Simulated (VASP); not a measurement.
# Mg: what the fields show

```cif
data_structure
_symmetry_space_group_name_H-M 'P 1'
_symmetry_Int_Tables_number 1
_cell_length_a 5.7782
_cell_length_b 5.7782
_cell_length_c 5.7782
_cell_angle_alpha 90.000
_cell_angle_beta 90.000
_cell_angle_gamma 90.000
_cell_volume 192.92
loop_
_atom_site_label
_atom_site_type_symbol
_atom_site_fract_x
_atom_site_fract_y
_atom_site_fract_z
_atom_site_occupancy
Mg1 Mg 0.50000 0.00000 0.00000 1
Mg2 Mg 0.00000 0.50000 0.50000 1
Mg3 Mg 0.00000 0.50000 0.00000 1
Mg4 Mg 0.50000 0.00000 0.50000 1
Mg5 Mg 0.00000 0.00000 0.50000 1
Mg6 Mg 0.50000 0.50000 0.00000 1
```

Space group Im-3m; a generated structure, not necessarily the stable one.

All numbers below come from Kohn-Sham DFT of a periodic cell, PBE, VASP PAW PBE potentials, recommended in VASP.

In a PAW calculation such maps are meaningful between the atoms, not at the nuclei.

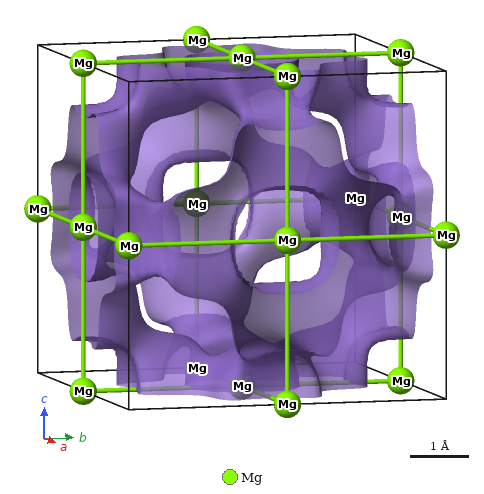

Figure 1. Isosurface of the ELF at 0.65 (purple), seen slightly off an axis. Core shells and regions of very low density are left out. Sticks mark near contacts.

**Where are the electrons localised?**

The ELF exceeds this value in one network that runs through the whole crystal, counted in one cell of 6 atoms. Regions shared between cells count once. There are no localised bonds or lone pairs at this value. Along the contacts the grid gives the following. Mg–Mg (2.89 Å): the ELF peaks at about 0.85 between the atoms.

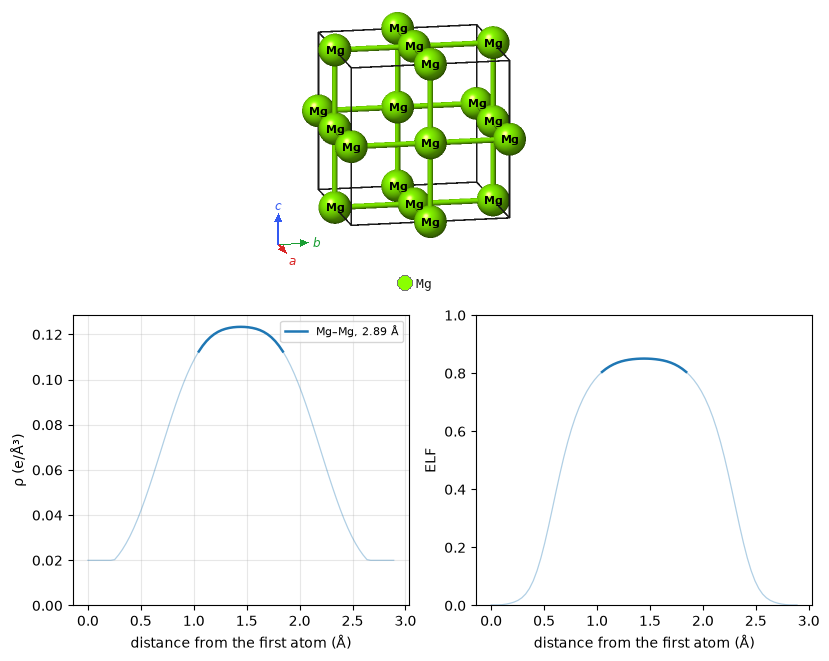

Figure 2. Valence pseudo-density and electron localisation function along straight lines between neighbouring atoms. Thin, pale parts lie inside the atomic spheres. The structure is drawn too.

**What can be read from the curves?**

Mg–Mg (2.89 Å): ρ is about 0.12 e/Å³ halfway; the ELF peaks at about 0.85 between the atoms.

Cost: the PBE single point behind this (3 atoms in its input) needed 28 s of wall time on one MPI rank of Intel Xeon 6975P-C (Granite Rapids). Command: `mpirun -np 1 vasp_std > vasp.out`. The host was shared with other jobs, which can slow a run.
